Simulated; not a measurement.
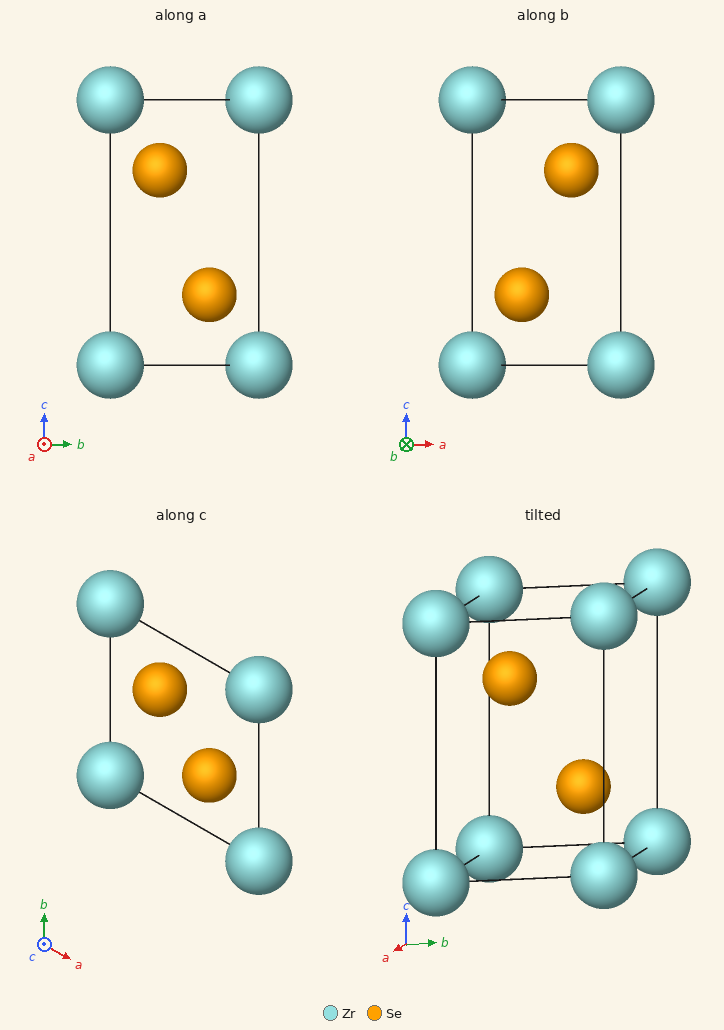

The crystal in a spheres-only representation, seen along the a axis, along the b axis, along the c axis and slightly off an axis. The conventional unit cell is drawn as a box.

Lattice parameters: a = 3.7881 Å, b = 3.7881 Å, c = 5.8519 Å, α = 90.000°, β = 90.000°, γ = 120.000°.

### Reconstruct the structure as a CIF in P1 with every atom of the cell, with free fractional coordinates to two decimals.

```cif
data_structure
_symmetry_space_group_name_H-M 'P 1'
_symmetry_Int_Tables_number 1
_cell_length_a 3.7881
_cell_length_b 3.7881
_cell_length_c 5.8519
_cell_angle_alpha 90.000
_cell_angle_beta 90.000
_cell_angle_gamma 120.000
_cell_volume 72.72
loop_
_atom_site_label
_atom_site_type_symbol
_atom_site_fract_x
_atom_site_fract_y
_atom_site_fract_z
_atom_site_occupancy
Zr1 Zr 0.00 0.00 0.00 1
Se1 Se 0.3333 0.6667 0.27 1
Se2 Se 0.6667 0.3333 0.73 1
```

Source of the structure: a structure type filled with these elements by a generator (whether the compound takes this form wasn't checked). The cell was then strained or its atoms displaced on purpose. It was run through an electronic-structure code as a DFT input.

Time and hardware: the r2SCAN single point behind this (3 atoms in its input) took 9 s (wall time) on 4 threads (processor not recorded). The program was a development build.
